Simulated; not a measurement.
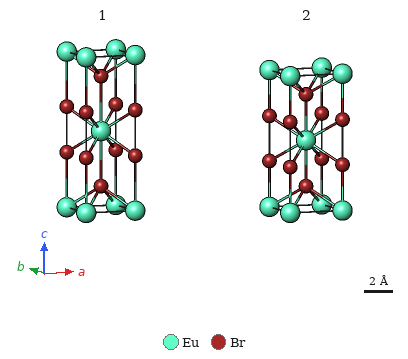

Two geometries of a crystal of EuBr$_{2}$ (built on the MoSi2 type), drawn at one scale. One is the start of a relaxation, the other its converged end. Style: ball-and-stick. Shown: the conventional cell (2 times the calculation's cell), slightly off an axis. Lengths and directions refer to the drawn axes.

All numbers below come from DFT PBE+U, scalar-relativistic, plane waves, PAW. (plane-wave cutoff 420 eV; k-point mesh 8 × 8 × 8; occupations gaussian; smearing width 0.05 eV; U Eu 6.0 eV; collinear spin; cell relaxed at fixed volume; force threshold 0.04 eV/Å; at most 40 steps)

Which one is relaxed?

Structure 1 is the relaxed one. The largest moves relative to the cell, 0.20 Å, are those of Br atoms. Eu stays in place. The drawn cell changes at constant volume: a = b 4.058 → 3.805 Å (−6.2 %), c 9.932 → 11.297 Å (+13.7 %). Among the contacts that change: Br–Eu 3.330 → 3.993 Å, Br–Eu 3.303 → 3.159 Å. Among the angles between lasting bonds that change: Eu–Br–Eu 120.6° → 116.8°. The space group stays I4/mmm (No. 139). After 5 accepted moves (7 points after the start) the energy has fallen by 43.4 meV per atom. Largest force component: 0.65 eV/Å at the start, 0.0061 eV/Å at the end. The pressure goes from 2.31 to 4.02 GPa. The line search rejected the trial step at point 1 of the run, counted from 0. At 1 point the geometry stayed and the basis and grid were re-selected for the new cell (energy shift of 0.3 meV per atom at most each time). Cost: 2.7 min on 2 threads of Arm Neoverse N1, with other jobs on the host, peak memory 0.64 GiB.
